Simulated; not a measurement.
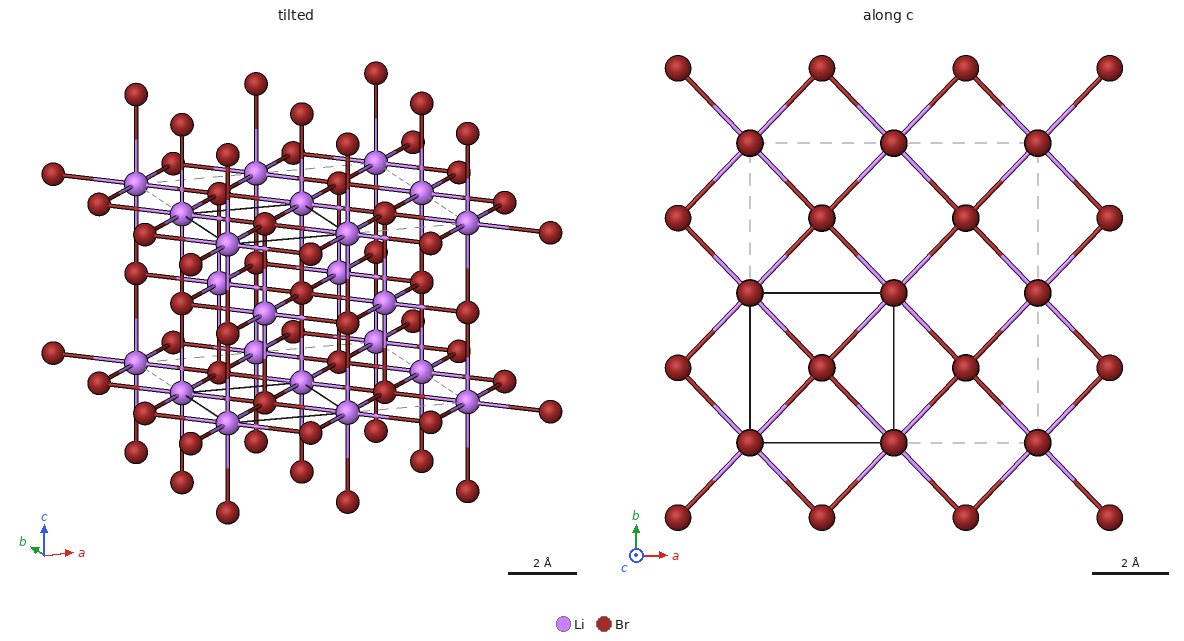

The crystal in a ball-and-stick representation, seen slightly off an axis and along the c axis. Solid lines give the conventional unit cell, repeated here 2×2×1 times. Some atoms of the next cells are drawn as well.

LiBr, space group Immm (No. 71), a = 3.80 Å, b = 3.95 Å, c = 5.48 Å, α = 90.00°, β = 90.00°, γ = 90.00°.

Electronic-structure method: unnamed code, G0W0 on PBE, plane waves, PAW. Parameters: E_cut = 420 eV, k-points about 0.50 Å⁻¹ apart, no spin polarisation.

### Predict the gap.

An insulator with a GW gap of 7.06 eV on the k-mesh; by the Kohn–Sham levels that the GW step starts from, with a gap of 4.85 eV, direct.

Its origin is a structure type filled with these elements by a generator (whether the compound takes this form wasn't checked). Earlier steps of the study may have refined or changed the cell and positions. The program was used for an electronic-structure calculation on it.

Time and hardware: the run behind this (2 atoms in its input) took 19 s of wall time on 4 threads of Intel Xeon Platinum 8259CL (Skylake/Cascade Lake), with a peak memory of 0.52 GiB. The host was shared, so the time is rough. The program was a development build.
